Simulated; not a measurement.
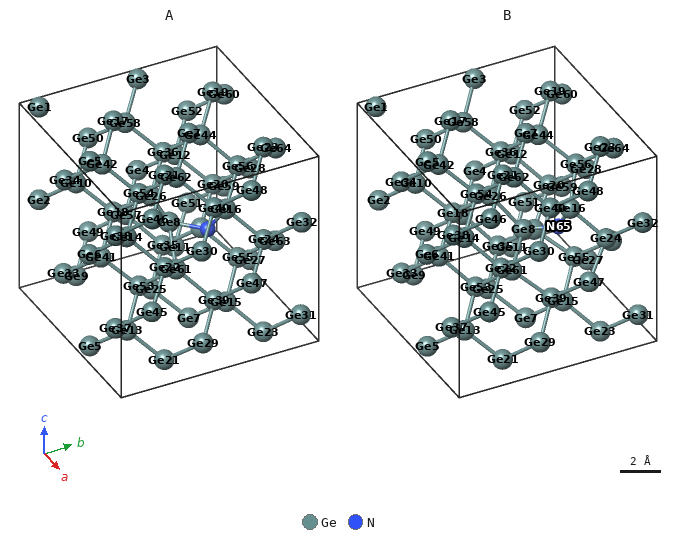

Two geometries of a defect cell of composition Ge$_{64}$N (cell charge −1), drawn at one scale. One is the start of a relaxation, the other its converged end. A ball-and-stick model of the cell of the calculation (origin shifted), seen from a free direction.

Theory: DFT, PBEsol, PAW, plane waves. Set-up: plane-wave cutoff 420 eV; k-point mesh 1 × 1 × 1; mesh shifted by (0.25, 0.25, 0.25); collinear spin; atoms relaxed in a fixed cell; force threshold 0.03 eV/Å; at most 80 steps.

**Which geometry has the lower energy?**

Structure B is the relaxed one. A Ge atom moves most: 0.91 Å along [2 2 −1]. Largest moves by element: Ge 0.91 Å, N 0.74 Å. The cell doesn't change. Among the contacts that change: Ge–Ge 1.690 → 2.465 Å, Ge–Ge 2.698 → 2.396 Å, Ge–N 2.073 → 1.809 Å, Ge–Ge 2.639 → 2.426 Å. Bond angles that change, for instance: Ge–Ge–N 67.4° → 104.9°, Ge–Ge–Ge 128.8° → 101.3°, Ge–Ge–Ge 128.6° → 104.4°. After 9 geometry steps the energy has fallen by 8.131 eV per cell of the calculation. Largest force component: 23 eV/Å at the start, 0.018 eV/Å at the end. The program noted that the starting moments weren't kept. Cost: 15 s on 1 × NVIDIA GB200 with 8 threads of Arm Neoverse-V2, peak memory 2.1 GiB.

Limits of the set-up: the cell is charged, on a uniform background, and energies carry no finite-size correction.
